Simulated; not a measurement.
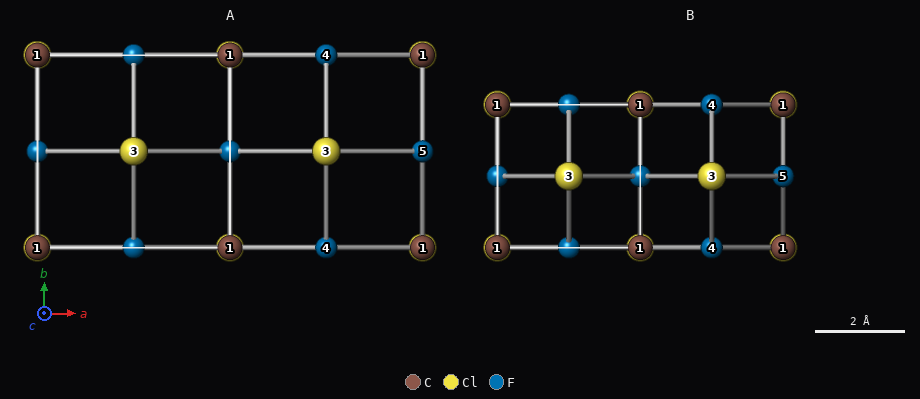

Two geometries of solid CCl$_{2}$F$_{2}$ (built on the CaSi2Ni2-139 type type), drawn at one scale. One is the start of a relaxation, the other its converged end. Style: ball-and-stick. Shown: the conventional cell (2 times the calculation's cell), repeated 2 × 1 × 1 with one cell outlined, along the c axis. Lengths and directions refer to the drawn axes.

Method: DFT, PBEsol, plane waves, PAW. (plane-wave cutoff 420 eV; k-point mesh 8 × 8 × 8; occupations fermi dirac; smearing width 0.03 eV; no spin polarisation; cell and atoms relaxed; force threshold 0.01 eV/Å; at most 120 steps)

Question: Which geometry has the lower energy?

Answer: Structure B is the relaxed one. The largest moves relative to the cell, 0.38 Å, are those of Cl atoms. C and F stay in place. Cell: a = b 4.348 → 3.226 Å (−25.8 %), c 10.579 → 11.921 Å (+12.7 %). Volume −38.0 %. Near-neighbour distances that change, for instance: Cl–Cl 2.765 → 2.352 Å, Cl–F 2.514 → 2.420 Å. The space group stays I4/mmm (No. 139). Over 12 accepted moves (15 points after the start) the energy falls by 2.919 eV per cell of the calculation. Largest force component: 0.73 eV/Å at the start, under 0.0001 eV/Å at the end. The pressure goes from −7.34 to 0.00 GPa. At 3 points the geometry stayed and the basis and grid were re-selected for the new cell (energy shift of 9.6 meV per cell of the calculation at most each time). Cost: 51 s on 2 threads of Arm Neoverse V1, with other jobs on the host, peak memory 0.47 GiB.

Limits of the set-up: without a dispersion correction the spacing of layers or molecules that only dispersion holds together is unreliable.
